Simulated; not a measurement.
System: antifluorite-type Li2O, space group Fm-3m, 3 atoms in the primitive cell, relaxed with r2SCAN; unstrained, cubic a = 4.573 Å. The cell is sheared in the xy plane (engineering strain), and the atoms are relaxed again with r2SCAN. Points keep the names of the unstrained cell; those that the strain makes unlike carry their directions on the cubic axes x, y, z. Method: PBE, built-in PAW set, no spin polarisation, no spin-orbit coupling, 10×10×10 k mesh, 420 eV cutoff.

At 0 % the lowest conduction levels at the points plotted lie 5.05 eV (X [001]), 5.05 eV (X [100]/[010]), 5.49 eV (Γ), 9.42 eV (L [11−1]/[111]) and 9.42 eV (L [1−1−1]/[1−11]) above the valence top at Γ.

> How does each level move from 0 % to +4 %?

X [001] falls by 0.06 eV, X [100]/[010] falls by 0.05 eV, Γ falls by 0.07 eV, L [11−1]/[111] falls by 0.14 eV and L [1−1−1]/[1−11] stays within 0.01 eV. Unstrained, the L points are equivalent. At +4 % the lowest conduction level is 9.28 eV at L [11−1]/[111] and 9.43 eV at L [1−1−1]/[1−11] above the valence top, a splitting of 0.14 eV, or 36 meV for each 1 % of strain on average.

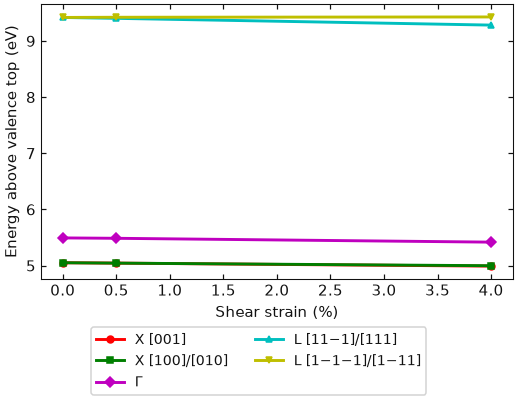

Lowest conduction level at each named k point, counted from the valence-band top at Γ.

```csv
strain,X [001] (eV),X [100]/[010] (eV),Γ (eV),L [11−1]/[111] (eV),L [1−1−1]/[1−11] (eV)
0 %,5.05,5.05,5.49,9.42,9.42
+0.5 %,5.04,5.04,5.49,9.40,9.42
+4 %,4.99,5.00,5.42,9.28,9.43
```

The strain splits the threefold valence top at Γ, and levels count from its highest part. LDA, GGA and most meta-GGA functionals understate gaps. The cell was built by a generator and needn't be a form met in nature.

Cost: 3 timed runs behind this (PBE single point; inputs of 3 atoms) took 1.1 to 1.9 s of wall time each, on 2 threads (processor not recorded). The program was a development build.
